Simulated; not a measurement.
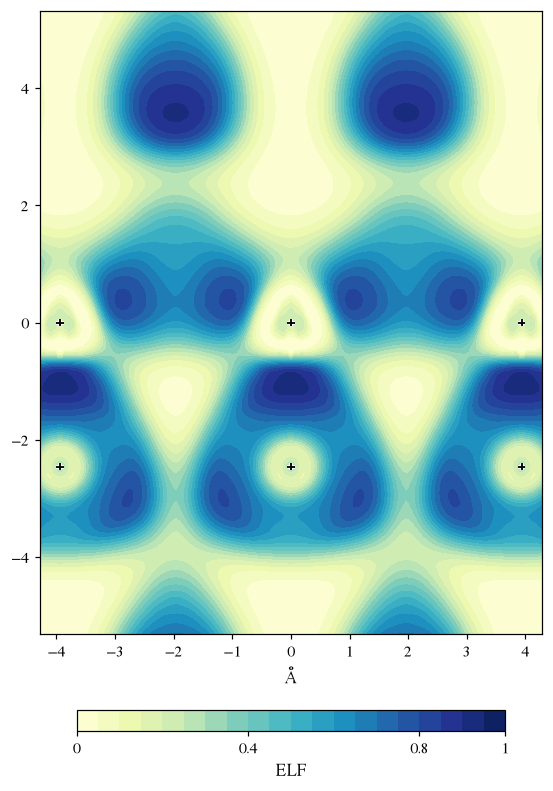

The electron localisation function on a plane through atoms (crosses mark nuclei in the plane).

All numbers below come from DFT, PBE, plane waves, PAW.

Candidates:
A. SiC, a = 3.02 Å, b = 3.02 Å, c = 7.58 Å, α = 90.00°, β = 90.00°, γ = 120.00°. Space group R3m; started from the zincblende prototype, which need not be the ambient phase; changed on purpose from its base cell (epitaxial 111 strain -2.0%); computed pressure about 12 GPa in this cell.
B. AlAs, a = 3.93 Å, b = 3.93 Å, c = 9.93 Å, α = 90.00°, β = 90.00°, γ = 120.00°. Space group R3m; started from the zincblende prototype, which need not be the ambient phase; changed on purpose from its base cell (epitaxial 111 strain -2.0%); computed pressure about 4 GPa in this cell.

Which candidate gave the map?

Candidate B: AlAs on the (100) plane of the conventional cell, which holds Al and As. Al–As (2.45 Å): the ELF peaks at about 0.90 between the atoms; localised, covalent bonding.

Time and hardware: of two timed runs behind this (PBE single point; inputs of 2 atoms), the shorter needed 1.7 s of wall time and the longer 1.8 s, on 2 threads of AMD EPYC 7R13 (Zen 3). The hosts were shared, and the program was a development build.
